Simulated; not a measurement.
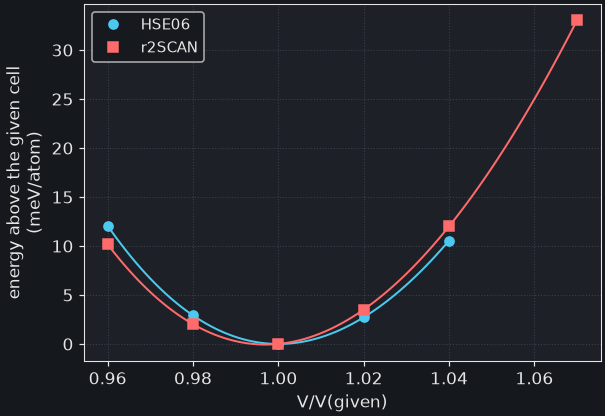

Plotted: energy above the given cell against V/V(given), with one curve for each functional, for ThSb (space group F-43m).

How it was computed, with an electronic-structure code: plane-wave density functional theory, PAW datasets, Gaussian smearing 0.05 eV: equation of state, the given cell scaled in volume with shape and atoms relaxed at each volume (as far as symmetry leaves them free); third-order Birch-Murnaghan fit. All runs: no spin polarisation.

PAW set soft_2.

Settings that differ: HSE06: wave cutoff 420 eV, k mesh 6×6×6; r2SCAN: wave cutoff 500 eV, k mesh 8×8×8; V(given) differs: HSE06 43.86 Å³/atom, r2SCAN 44.39 Å³/atom.

Order the curves by fitted bulk modulus, smallest first.

r2SCAN 50.4, HSE06 51.4 GPa.

Note: filled bands differ between k-points (HSE06); stress loosely converged (HSE06); the mesh of this hybrid run is coarse for a metal (HSE06).

The computed values:

HSE06:
```
V/V(given)  energy above the given cell (meV/atom)
      0.96                                   12.06
      0.98                                    2.91
      1.00                                    0.00
      1.02                                    2.72
      1.04                                   10.55
```

r2SCAN:
```
V/V(given)  energy above the given cell (meV/atom)
      0.96                                   10.17
      0.98                                    2.03
      1.00                                    0.00
      1.02                                    3.51
      1.04                                   12.00
      1.07                                   33.03
```

Wall time of the runs with 2 atoms in the input, where recorded: r2SCAN single point (5 runs), 5 to 28 s each on 2 threads of Arm Neoverse V2; HSE06 single point (5 runs), 22 s to 2.2 min each on 4 threads (processor not recorded). The times give a sense of scale, and aren't a controlled comparison. Some hosts were shared, so the times are rough. The program was a development build.
